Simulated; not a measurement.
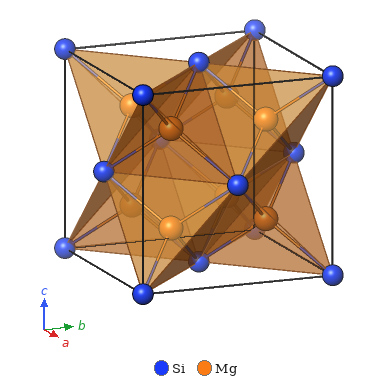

The figure gives a polyhedral picture of the atoms, viewed slightly off an axis. The lines enclose the conventional unit cell; boundary atoms appear with their images.

Mg2Si, antifluorite, space group Fm-3m (No. 225), a = 6.211 Å, b = 6.211 Å, c = 6.211 Å, α = 90.00°, β = 90.00°, γ = 90.00°. Starting structure: a structure type filled with these elements by a generator (whether the compound takes this form wasn't checked). The cell was then strained or its atoms displaced on purpose. It was run through an electronic-structure code as a DFT input.

This one geometry was computed with an electronic-structure code (DFT, plane waves, PAW) at three levels of theory: PBE, r2SCAN and HSE06. It was relaxed with r2SCAN and then strained.

Question: How does the band gap change with the level of theory?

Answer: PBE: a gap of 0.13 eV, indirect; r2SCAN: a gap of 0.37 eV, indirect; HSE06: a gap of 0.49 eV, indirect.

Question: Collect the results in a table.

Answer:
| level | cutoff (eV) | k-mesh of the run's cell | gap (eV) | pressure (GPa) |
| --- | --- | --- | --- | --- |
| PBE | 420 | 8×8×8 | 0.13 | 4.6 |
| r2SCAN | 500 | 8×8×8 | 0.37 | 4.0 |
| HSE06 | 420 | 6×6×6 | 0.49 | 3.9 |

Gaps are taken on the k-mesh, the band path or extra points of each run.

Wall-clock times with 3 atoms in the input: PBE single point, 1.2 s; r2SCAN single point, 4 s; HSE06 single point, 66 s. They ran on 2 threads (processor not recorded). Each time covers all that its run computed. The program was a development build.
